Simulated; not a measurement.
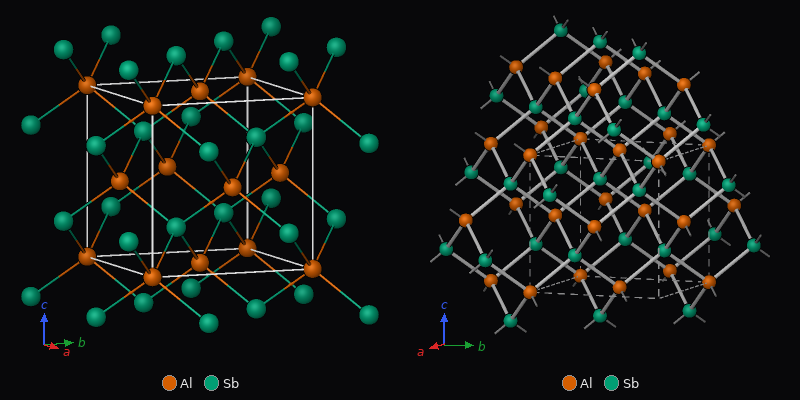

Left: the structure. Right: its underlying net. Nodes are coloured by element. Short stubs are edges that leave the cut-out.

AlSb (space group F-43m, No. 216): the geometry relaxed with DFT, r2SCAN, plane waves, PAW; the starting structure was generated, so it need not be a known form of this composition.

Bonds are taken as Al–Sb below 3 Å. Simplification: prune 0- and 1-connected atoms, fold 2-connected ones into links.

The result is a uninodal 4-connected, three-periodic net: Al and Sb are 4-connected nodes. It is the dia net, known from diamond, zinc blende and cristobalite. It is a single net, without interpenetration.

```json
{"node": "Al and Sb", "links": "4", "point symbol": "6⁶", "coordination sequence": "4 12 24 42 64"}
```

The r2SCAN relaxation behind this (2 atoms in its input) took 2.8 s of wall time on 4 threads of Intel Xeon 6975P-C (Granite Rapids), with a peak memory of 0.59 GiB. The host was shared, so the time is rough. The program was a development build.
